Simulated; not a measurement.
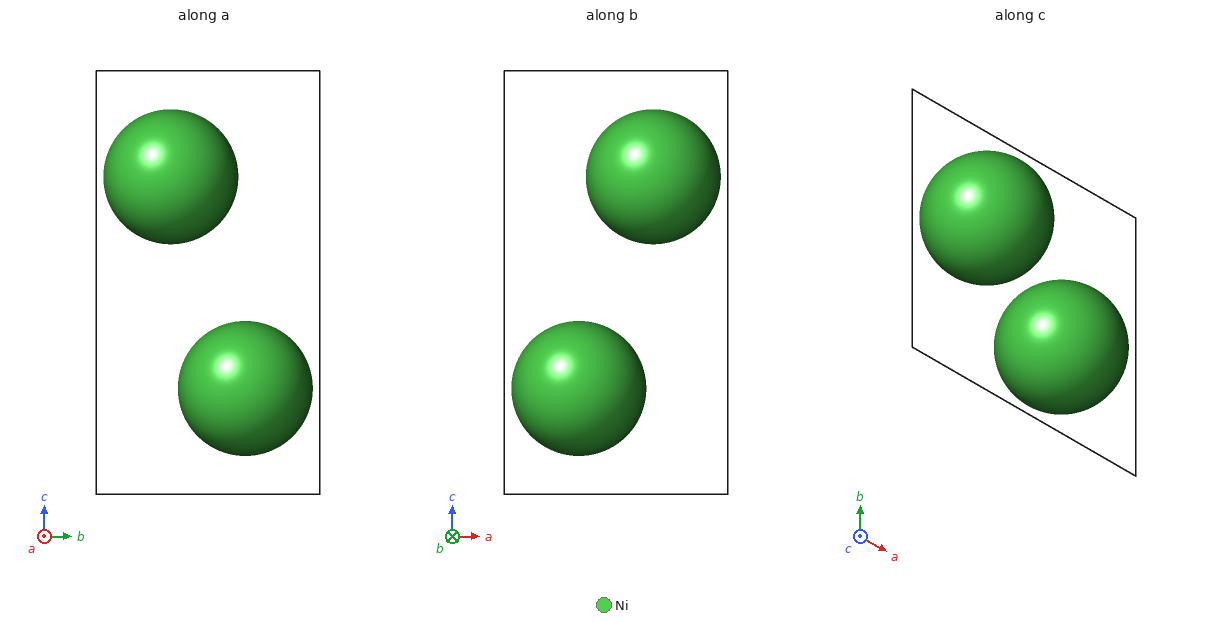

Spheres-only representation of a periodic structure, projected along the a axis, along the b axis and along the c axis. The lines enclose the conventional unit cell; boundary atoms appear with their images.

Lattice parameters: a = 2.345 Å, b = 2.345 Å, c = 3.849 Å, α = 90.00°, β = 90.00°, γ = 120.00°.

**Express the structure as a table of Wyckoff sites.**

Space group P6_3/mmc (No. 194).
| atom | site | x | y | z |
| --- | --- | --- | --- | --- |
| Ni | 2c | 0.6667 | 0.3333 | 0.7500 |

It derives from a structure type filled with this element by a generator (whether the element takes this form wasn't checked). Earlier steps of the study may have refined or changed the cell and positions. It was run through an electronic-structure code as a DFT input.

At this level of theory the cell isn't at rest (compressed, at 40 GPa), so its distances can differ from those at equilibrium, the more so the softer the solid.

Cost: the PBEsol equation of state behind this (2 atoms in its input) took 30 s of wall time on 2 threads of Arm Neoverse V2, with a peak memory of 0.63 GiB. The host was shared, so the time is rough. The program was a development build.
